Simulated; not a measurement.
Structure data:

```
Th B
1.0
     4.20276    0.00000    0.00000
     0.00000    4.20276    0.00000
     0.00000    0.00000    4.20276
Th B
1 6
Direct
  0.00000 0.00000 0.00000
  0.19815 0.50000 0.50000
  0.80185 0.50000 0.50000
  0.50000 0.50000 0.19815
  0.50000 0.50000 0.80185
  0.50000 0.19815 0.50000
  0.50000 0.80185 0.50000
```

> Interpret the file: composition, symmetry and coordination.

Its composition is ThB$_{6}$. The structure has Pm-3m (No. 221) symmetry and a primitive cubic lattice. It adopts the structure known as CaB₆ type. In the cell are 1 Th, 6 B, which makes 1 formula unit. Each Th atom is coordinated by 24 B at 3.09 Å. About every B there are five B and four Th (1.67 to 1.79 Å to B, 3.09 Å to Th). The bonds build a three-dimensional framework.

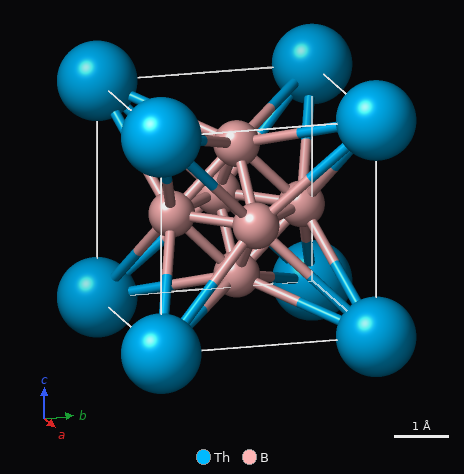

Structure drawing (ball-and-stick), viewed slightly off an axis. The wireframe shows the conventional unit cell.

The cell started as a structure type known for this compound. The cell was then strained or its atoms displaced on purpose. The atoms were relaxed in a fixed cell with DFT PBE, spin-orbit coupling, plane waves, PAW.

At this level of theory the cell isn't at rest (stretched, at -12 GPa), so its distances can differ from those at equilibrium, the more so the softer the solid.

A run of the PBE relaxation with spin-orbit coupling behind this (7 atoms in its input) took 53 s of wall time on 8 threads (processor not recorded). The program was a development build.
